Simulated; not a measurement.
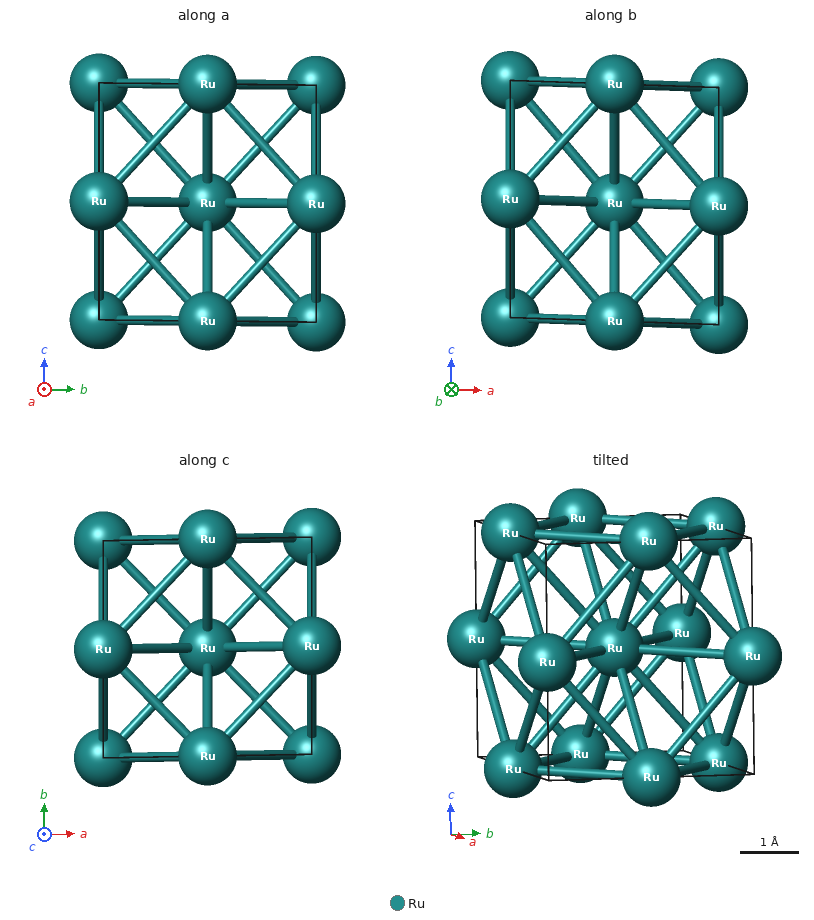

The image is a ball-and-stick drawing of a crystal, viewed along the a axis, along the b axis, along the c axis and slightly off an axis. The wireframe shows the drawn cell (a repeat of the simulation cell).

Lattice parameters: a = 3.626 Å, b = 3.773 Å, c = 4.120 Å, α = 90.63°, β = 91.97°, γ = 89.00°. Put a along x and b in the xy plane.

**Give the structure in the form of a POSCAR file.**

```
Ru
1.0
     3.626    0.000    0.000
     0.066    3.773    0.000
    -0.142   -0.043    4.117
Ru
4
Direct
  0.5000 0.0000 0.0000
  0.0000 0.0000 0.5000
  0.0000 0.5000 0.0000
  0.5000 0.5000 0.5000
```

What is drawn is a generated cell, made by substituting some atoms of a known structure; it hasn't been relaxed. It went into a calculation with the program.

At this level of theory the cell isn't at rest (stretched, at -8 GPa), so its distances can differ from those at equilibrium, the more so the softer the solid.

Timing: the run behind this needed 22 s on one thread (processor not recorded). The program was a development build.
